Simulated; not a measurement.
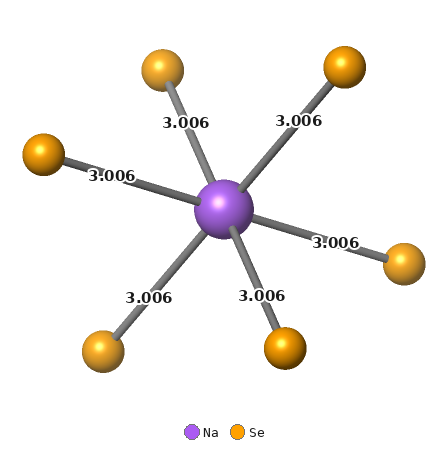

The surroundings of site Na1 (at 0.000, 0.000, 0.000) in NaSbSe2 (R-3m), with bond lengths in Å.

Origin of the cell: coordinates from a relaxation with DFT, PBEsol, plane waves, PAW; the starting structure was generated, so it need not be a known form of this composition.

```
Na Sb Se
1.0
     4.09080    0.00000    0.00000
    -2.04540    3.54274    0.00000
     0.00000    0.00000   20.97216
Na Sb Se
3 3 6
Direct
  0.00000 0.00000 0.00000
  0.66667 0.33333 0.33333
  0.33333 0.66667 0.66667
  0.66667 0.33333 0.83333
  0.33333 0.66667 0.16667
  0.00000 0.00000 0.50000
  0.33333 0.66667 0.91130
  0.00000 0.00000 0.75536
  0.00000 0.00000 0.24464
  0.66667 0.33333 0.08870
  0.66667 0.33333 0.57797
  0.33333 0.66667 0.42203
```

Bond valence s = exp((R0 − d)/b), R0 fitted to published crystal structures with b = 0.37 Å; R0 in Å: Na+–Se 2.414.

Calculate the bond-valence sum of Na1 from the bonds drawn.

6 × 0.202 = 1.21 v.u., against a formal valence of 1: overbonded (bonds short for this ion) by 0.21.

Further R0 (Å): Sb3+–Se 2.564.

And over the whole structure?

```
site              x, y, z  formal valence  bond-valence sum  difference
 Na1  0.000, 0.000, 0.000              +1              1.21        0.21
 Sb1  0.667, 0.333, 0.833              +3              2.61       -0.39
 Se1  0.333, 0.667, 0.911              −2              1.91       -0.09
```

These sums include all anions within 5 Å. The global instability index (root mean square of the differences over all atoms) is 0.23 v.u.: above 0.2, which by the usual rule of thumb marks a strained structure, or a parameter that doesn't suit the bond.

Run time: the PBEsol relaxation behind this (4 atoms in its input) took 13 s (wall time) on 2 threads (processor not recorded). The program was a development build.
